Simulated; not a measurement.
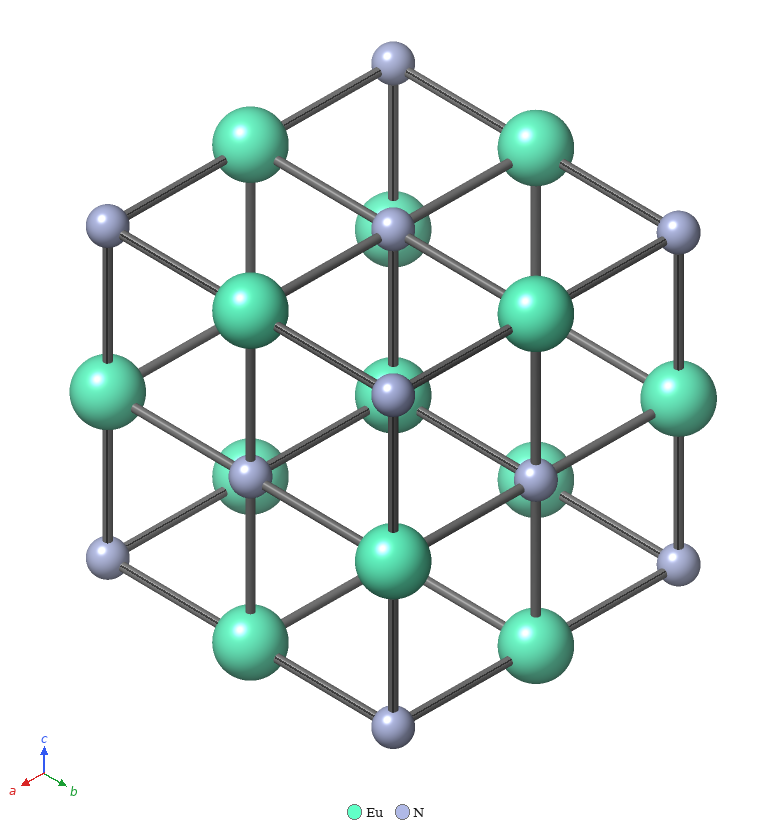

The figure gives a ball-and-stick picture of the atoms, viewed along [111]. The edges of the drawn cell (a repeat of the simulation cell) are marked.

Edges and angles: a = 5.032 Å, b = 5.032 Å, c = 5.032 Å, α = 91.15°, β = 90.00°, γ = 90.00°.

The bonds drawn are Eu–N up to 3.17 Å (cut-off distances).

The composition is EuN.

Question: What is Eu bonded to?

Answer: Six N in an octahedral arrangement at about 2.5 Å.

Question: What is the topology of the bonding, in broad terms?

Answer: The bonds build a three-dimensional framework.

Question: What is the undistorted parent?

Answer: Strictly the space group is Immm (No. 71, within 0.01 Å). It is a distorted form of a face-centred cubic structure, space group Fm-3m (No. 225) within 0.25 Å: rock salt (NaCl type).

The structure was taken from a structure type known for this compound. The cell was then strained or its atoms displaced on purpose. An electronic-structure calculation with the program was run on it.

Timing: a run of the PBE+U single point behind this (2 atoms in its input) took 95 s (wall time) on 2 threads of Arm Neoverse V1, with a peak memory of 1 GiB. The host was shared, so the time is rough. The program was a development build.
